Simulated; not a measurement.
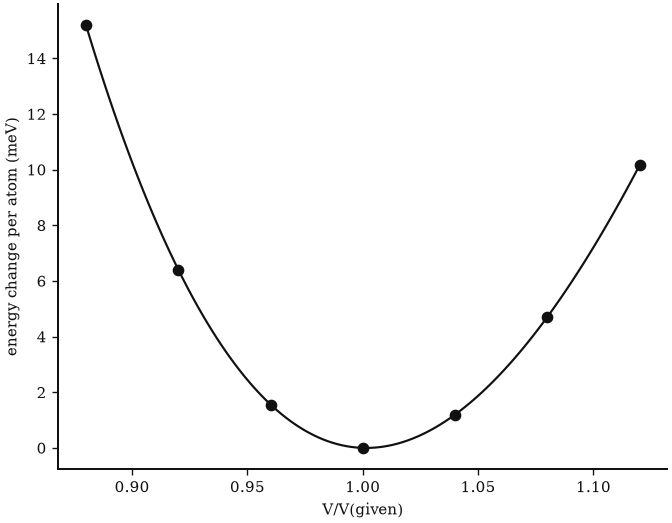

The figure shows the energy change per atom against V/V(given).

Calculation: plane-wave DFT, scalar-relativistic PAW made under PBE with cores redone for the functional, no dispersion; the given relaxed cell is scaled uniformly, energy at zero smearing counts from the unscaled cell, pressure at the given Fermi-Dirac smearing is positive in compression. Level: BLYP, no spin polarisation.

> For which of these solids was it computed?
A. Ag, Im-3m (No. 229), 19.5 Å³/atom
B. Li, P6_3/mmc (No. 194), 20.0 Å³/atom
C. Na, Pm-3m (No. 221), 41.5 Å³/atom

B, Li: energy change per atom from 0.00 meV to 15.19 meV, V0 20 Å³/atom, B0 13.7 GPa. The others give: Na, energy change per atom from 0.00 meV to 10.53 meV, V0 41.36 Å³/atom, B0 4.93 GPa; Ag, energy change per atom from 0.00 meV to 74.20 meV, V0 19.43 Å³/atom, B0 67.8 GPa.

Time and hardware: 21 timed runs behind this (BLYP equation of state) took 0.4 to 2.9 s of wall time each (median 0.7 s), on 2 threads of various Intel Xeon processors. The hosts were shared, so the times are rough. The program was a development build.
